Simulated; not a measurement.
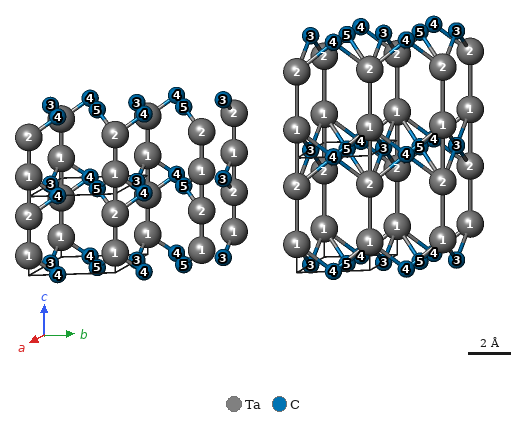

Two geometries of solid Ta2C3 (built on the random type) (coarse preliminary run), drawn at one scale. One is the start of a relaxation, the other its converged end. Style: ball-and-stick. Shown: the cell of the calculation, repeated 1 × 2 × 2 with one cell outlined, slightly off an axis.

Computed with DFT PBE, scalar-relativistic, plane waves, PAW. (plane-wave cutoff 420 eV; k-point mesh 6 × 6 × 4; occupations gaussian; smearing width 0.1 eV; no spin polarisation; cell and atoms relaxed; force threshold 0.04 eV/Å; at most 70 steps)

> Which geometry has the lower energy?

The right one is the relaxed one. Case: random cell with space group P-62m (No. 189). The largest moves relative to the cell, 0.59 Å, are those of C3, C4 and C5. C3 goes along +a. Largest moves by element: C 0.59 Å, Ta 0.02 Å. The drawn cell changes as follows: a = b 4.188 → 3.536 Å (−15.6 %), c 3.887 → 5.644 Å (+45.2 %); the volume changes by +3.5 %. Among the contacts that change: Ta1–Ta2 1.943 → 2.857 Å, Ta1–Ta2 (another image) 1.943 → 2.787 Å, Ta1–C3 2.956 → 2.251 Å, C3–C4 2.418 → 1.768 Å. New near contacts form: Ta1–C3 (2.96 → 2.25 Å), Ta1–C4 (2.96 → 2.25 Å), Ta1–C5 (2.96 → 2.25 Å), Ta2–C3 (2.96 → 2.25 Å). Among the angles between lasting bonds that change: Ta1–C3–Ta2 69.7° → 76.5°, C3–Ta1–C4 90.6° → 85.7°, Ta2–Ta1–C3 124.8° → 128.2°. The space group (tolerance 0.01 Å) goes from P-62m (No. 189) to P6/mmm (No. 191). The energy falls by 5164 meV per atom in 12 accepted moves (15 points after the start). The largest force component goes from 21 to 0.024 eV/Å. The pressure goes from 201.03 to 0.10 GPa. At 3 points the geometry stayed and the basis and grid were re-selected for the new cell (energy shift of 117 meV per atom at most each time). The run took 29 s on 1 thread of Intel(R) Xeon(R) 6975P-C (Granite Rapids), on a shared host, peak memory 0.38 GiB.
